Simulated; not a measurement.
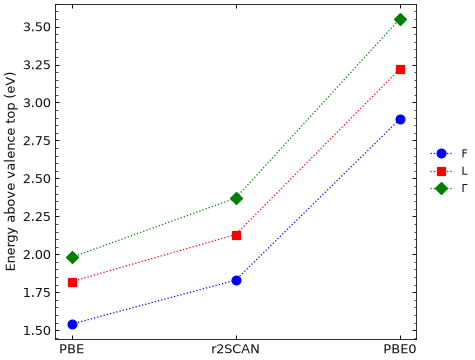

Lowest conduction level at each named k point, counted from the valence-band top at Γ, by several methods on one cell of AlGaP2 (ordered alloy on zincblende lattice), space group R3m (No. 160), 8 atoms in the primitive cell, relaxed with r2SCAN; a = 3.865 Å, c = 37.861 Å (hexagonal axes). All runs are without spin-orbit coupling and carry no moments. In reduced coordinates of the cell that was run, F is (0.5, 0.5, 0) and L is (0.5, 0, 0).

| method | program | F (eV) | L (eV) | Γ (eV) |
| --- | --- | --- | --- | --- |
| PBE | unnamed code | 1.54 | 1.82 | 1.98 |
| r2SCAN | unnamed code | 1.83 | 2.13 | 2.37 |
| PBE0 | unnamed code | 2.89 | 3.22 | 3.55 |

### One method is left out: HSE06. Predict its row. It was run as: HSE06, built-in PAW set, 4×4×4 k mesh, 420 eV cutoff, fixed occupations.

HSE06 screens off the long-range part of PBE0's exact exchange, so it lies between PBE and PBE0, here 0.68 eV under PBE0 at F. HSE06 gives 2.21 eV at F, 2.53 eV at L and 2.86 eV at Γ, which is +0.67 eV from PBE at F.

### Does HSE06 shift these levels rigidly from PBE?

The shifts are +0.67 eV at F, +0.71 eV at L and +0.88 eV at Γ, and at points that aren't plotted +0.89 eV (Z), +0.79 eV (B) and +0.78 eV (Q): over the named points that both runs hold, a spread of 0.22 eV on a mean of 0.79 eV, so one shift describes them only roughly.

### How do the methods rank at F?

From low to high: PBE 1.54, r2SCAN 1.83, HSE06 2.21, PBE0 2.89 eV.

Settings. PBE: built-in PAW set, 8×8×8 k mesh, 420 eV cutoff, Fermi-Dirac smearing of 0.02 eV. r2SCAN: built-in PAW set, 8×8×8 k mesh, 500 eV cutoff, fixed occupations. PBE0: built-in PAW set, 4×4×4 k mesh, 420 eV cutoff, fixed occupations.

The cell was built by a generator and needn't be a form met in nature. r2SCAN, HSE06 and PBE0: the PAW data sets were made with another functional. LDA, GGA and most meta-GGA functionals understate gaps. HSE06 and PBE0: the k mesh is coarse, so the values aren't converged, least of all with exact exchange. In reduced coordinates of the cell that was run, Z is (0.5, 0.5, 0.5), B is (0.828, 0.5, 0.172) and Q is (0.664, 0.336, 0).

Wall-clock times with 8 atoms in the input: PBE band structure, 19 s; r2SCAN single point, 22 s; HSE06 single point, 2.8 min; PBE0 single point, 3.1 min. They ran on 4 threads of Arm Neoverse V2. Launch command: `dft run input.yaml --threads 4 --pin off --max-ram 6451MiB --backend cpu --events-out ev --progress --plain --runs-dir out`. Each time covers all that its run computed. The hosts were shared, so the times are rough. The program was a development build.
